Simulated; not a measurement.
Single-point calculation, with input and output: AlGaN

The run: single-point calculation of AlGaN (P-6m2, 3 atoms in the cell). Method and program: DFT PBE, scalar-relativistic, plane waves, PAW, no spin polarisation.

The structure was made by a generator, so it may or may not be a known phase.

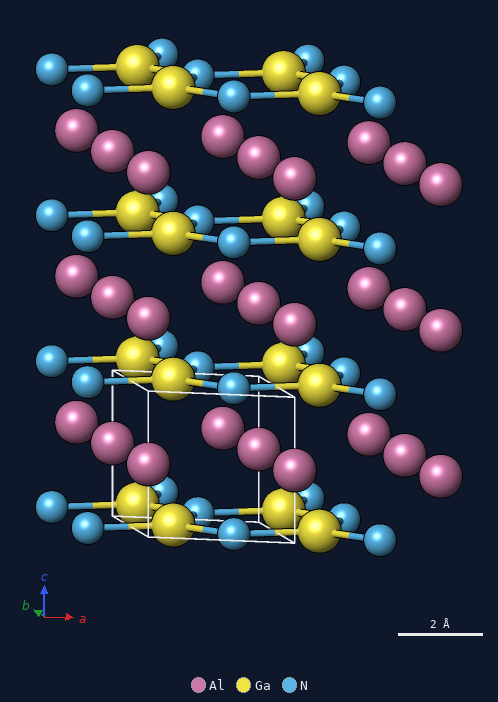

The input geometry (ball-and-stick view of the cell of the calculation, repeated 2 × 2 × 3, seen slightly off an axis; bonded neighbours outside the cell are drawn too). An atom can appear more than once, as a periodic image.

**Key numbers**

- outcome: converged
- space group (tolerance 0.01 Å): P-6m2 (187)
- electrons treated: 21
- free energy: −4702.3632 eV
- Fermi energy: 9.536 eV
- gap on the k-point mesh: none (metallic)
- pressure: 2.72 GPa
- largest force (length of the vector): under 0.001 eV/Å
- hardware: 1 thread of Intel Xeon @ 2.50GHz (Skylake/Cascade Lake), 189 GiB of memory available, shared host
- wall time: 3 s
- peak memory: 0.33 GiB

**Notes**

The cell holds an odd number of electrons but the run has no spin polarisation.

**Input file**
```yaml
crystal:
  lattice:
    - [3.64175042, 0.0, 0.0]
    - [-1.82087521, 3.15384837, 0.0]
    - [0.0, 0.0, 3.52233485]
  atoms:
    - { symbol: Al, position: [0.0, 0.0, 0.5] }
    - { symbol: Ga, position: [0.33333333, 0.66666667, 0.0] }
    - { symbol: "N", position: [0.66666667, 0.33333333, 0.0] }
basis:
  ecutwfc: 420
kpoints:
  mp_grid: { grid: [6, 6, 6] }
hamiltonian:
  xc: pbe
scf:
  occupations: { method: gaussian, width: 0.1 }
  lower_state_search: "off"
output:
  forces: true
  stress: true
  eigenvalues: true
```

Launched with:
```bash
dft run input.yaml --threads 1 --pin off --max-ram 2560MiB --backend cpu --events-out ev --progress --plain --runs-dir out
```

**The program's output**
```
Engine: dft, x86_64-unknown-linux-gnu
Pseudopotentials: kind: paw
Pseudopotential: Al, paw, valence charge 3, recommended cutoff 420 eV (normal), Al.paw
Pseudopotential: Ga, paw, valence charge 13, recommended cutoff 420 eV (normal), Ga.paw
Pseudopotential: N, paw, valence charge 5, recommended cutoff 420 eV (normal), N.paw
Functional definition: PBE
  parameter kappa = 0.804
  parameter beta = 0.06672455060314922
  exchange = pbe_x(kappa = kappa, mu = beta*pi^2/3)
  correlation = pbe_c(beta = beta)
Crystal: 3 atoms, lattice volume = 40.456 Å³
Basis set: ecut = 420 eV, 767 PW (Γ), exchange–correlation on 50×50×48 points (8 copies of the dense FFT grid, shifted against one another)
Bands: 15, of which v1, the nominal top of the filled ones, is band 11 counted from 1 (10 counted from 0)
Symmetry: 12 space group operations
Space group: P-6m2 (ITA 187), of the structure as read, at distance tolerance 3.4e-5 Å
k-points: 28 of 216 (time reversal used)
Non-local potential: Al, projectors of the file, l = 0: 2, l = 1: 2, l = 2: 1
Non-local potential: Ga, projectors of the file, l = 0: 2, l = 1: 2, l = 2: 3, l = 3: 1
Non-local potential: N, projectors of the file, l = 0: 2, l = 1: 2, l = 2: 1
PAW form: soft (Blöchl's): semilocal exchange-correlation on the pseudo side does not see the compensation charge
PAW one-centre angular grid: Al, 110 points (default); XC on 64 Gauss nodes
PAW one-centre angular grid: Ga, 590 points (default); XC on 64 Gauss nodes
PAW one-centre angular grid: N, 110 points (default); XC on 64 Gauss nodes
Initial density: superposition of atomic densities (neutral atoms: chi_scale 0, normalization atom), corrected by the library's trained network
Initial wavefunctions: pseudopotential atomic-orbital guess
Functional: x = pbe(κ = 0.804, μ = 0.2195149727645171), c = pbe(β = 0.06672455060314922)
SCF iter   1: F=—  HF=-4702.363147 eV  |F-HF|=—  |Δ(HF+E_count)|=         —  Δρ=3.44e-3  dr2=2.55e-3  ethr=1.77e-3  ⟨swp⟩=4.8  Hψ=2065  notcnv=0
preconditioner: auto → none  [insulator: Δε(μ)=0.127 eV  Ē_g=14.320 eV  σ=0.100 eV  W_gap=0.57  n_scr=8 (ndim 8)  ℏωp=26.8 eV  f_vac=0.000  D(μ)=0.89/eV (n_scr^D=2)  ε∞_Penn≈4.5]
SCF iter   2: F=—  HF=-4702.363077 eV  |F-HF|=—  |Δ(HF+E_count)|=   6.97e-5  Δρ=1.58e-3  dr2=4.04e-4  ethr=1.21e-5  ⟨swp⟩=2.3  Hψ=818  notcnv=0
SCF iter   3: F=—  HF=-4702.363206 eV  |F-HF|=—  |Δ(HF+E_count)|=   1.29e-4  Δρ=3.62e-4  dr2=3.05e-5  ethr=1.93e-6  ⟨swp⟩=2.3  Hψ=645  notcnv=0
SCF iter   4: F=—  HF=-4702.363174 eV  |F-HF|=—  |Δ(HF+E_count)|=   3.23e-5  Δρ=9.86e-5  dr2=2.41e-6  ethr=1.45e-7  ⟨swp⟩=2.0  Hψ=696  notcnv=0
SCF iter   5: F=—  HF=-4702.363176 eV  |F-HF|=—  |Δ(HF+E_count)|=   1.71e-6  Δρ=1.87e-5  dr2=1.12e-7  ethr=1.15e-8  ⟨swp⟩=2.2  Hψ=575  notcnv=0
SCF iter   6: F=-4702.363176 eV  HF=-4702.363176 eV  |F-HF|=2.01e-9  |Δ(HF+E_count)|=   2.74e-8  Δρ=3.18e-6  dr2=4.58e-9  ethr=4.76e-10  ⟨swp⟩=5.2  Hψ=1458  notcnv=0
SCF 1 converged in 6 iterations: F = -4702.363176 eV  dr2 = 4.58e-9
  greatest PAW one-centre occupation: 0.994 electrons in one spin orbital (limit 2), on the Ga atom at site 1 (counted from 0), in its partial waves of l = 2
```

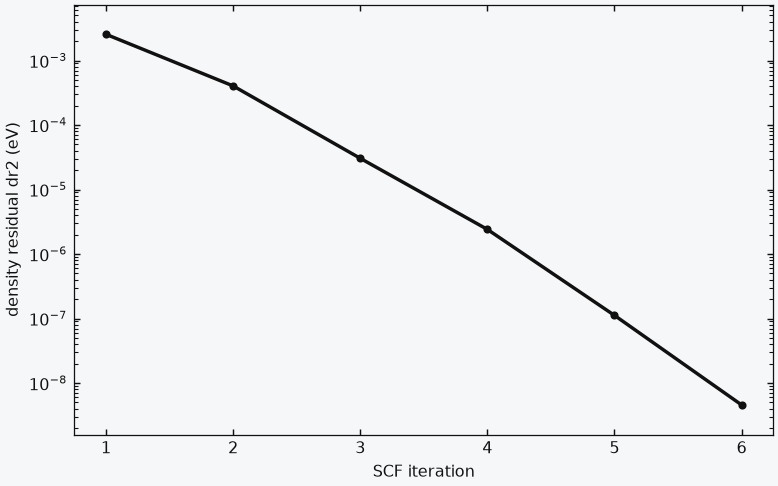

Convergence of the self-consistent field: density residual dr2 against the SCF iteration. The residual falls at every step.

```
SCF converged after 6 iterations
Free energy (F): -4702.363176 eV
Harris-Foulkes:  -4702.363176 eV  (|F-HF|=2.01e-9)
Internal energy: -4702.358653 eV  (E = F + TS)
E sigma→0 (E₀):  -4702.360914 eV
Entropy (-TS):   -0.004523 eV (-1.508 meV/atom)
Fermi energy:    9.536259 eV
--- Per-component energies (eV) ---
  E_band       = -18.258475
  E_kinetic    = 262.970843
  E_local      = -2277.831687  (includes V_loc(G=0)·N_el)
  E_nonlocal   = 483.847409
  E_hartree    = 1054.759590
  E_xc         = -167.498461
  E_vxc        = -161.553794  (∫ρ·V_xc dr)
  E_paw        = -2583.679595  (= ΣΔE_a)
  E_vpaw       = -435.209927  (= ΣTr[D̂ρ^β])
  E_aug_tail   = -0.000071  (compensation charges beyond the density's cutoff)
  E_ewald      = -1474.926680
  E_smearing   = -0.004523  (= −TS)
  E_closure    = -0.000000  (closes the sum)
  Σ components = -4702.363176   (vs F -4702.363176, Δ=0.00e0)
--- Forces (eV/Å), atoms counted from 1 ---
  atom   1  Al    -0.00000000     0.00000000     0.00000000
  atom   2  Ga    -0.00000000    -0.00000000     0.00000000
  atom   3  N      0.00000000     0.00000000     0.00000000
  max |Σ_I F_I| component: 4.72e-16 eV/Å
--- Stress (GPa, compression-positive) ---
       -1.485025       0.000000      -0.000000
        0.000000      -1.485025      -0.000000
       -0.000000      -0.000000      11.138800
  P = ⅓ Tr σ = 2.7229 GPa (27.229 kbar)
--- Band table (eV; the first three rows and the last of 28) ---
  k-point 0: bands = ["-6.7377", "-5.6354", "-5.6354", "-5.5066", "-5.5066", "-5.2496", "3.7175", "6.0631", "6.3263", "6.3263", "11.7624", "11.7624", "12.3898", "14.0159", "14.4687"]
  k-point 1: bands = ["-6.6679", "-5.6340", "-5.6340", "-5.5135", "-5.5135", "-5.1586", "3.0822", "6.1319", "6.4002", "6.4002", "11.7985", "12.0807", "12.0807", "14.4872", "15.8385"]
  k-point 2: bands = ["-6.5358", "-5.6310", "-5.6310", "-5.5271", "-5.5271", "-4.9288", "1.9094", "6.4310", "6.5566", "6.5566", "10.8120", "13.0105", "13.0105", "15.4437", "16.5722"]
  k-point 27: bands = ["-6.1613", "-5.5838", "-5.5759", "-5.5371", "-5.5128", "-3.9571", "2.2783", "3.1443", "5.2749", "6.3472", "7.1453", "12.6625", "12.7689", "14.5334", "15.1481"]
```

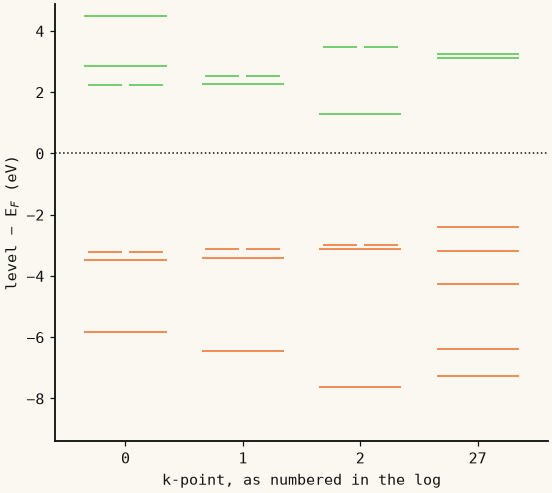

Kohn–Sham levels near the Fermi level (dotted) at the few k-points that the log prints; levels within 0.02 eV of each other stand side by side. The system is metallic on the full mesh.
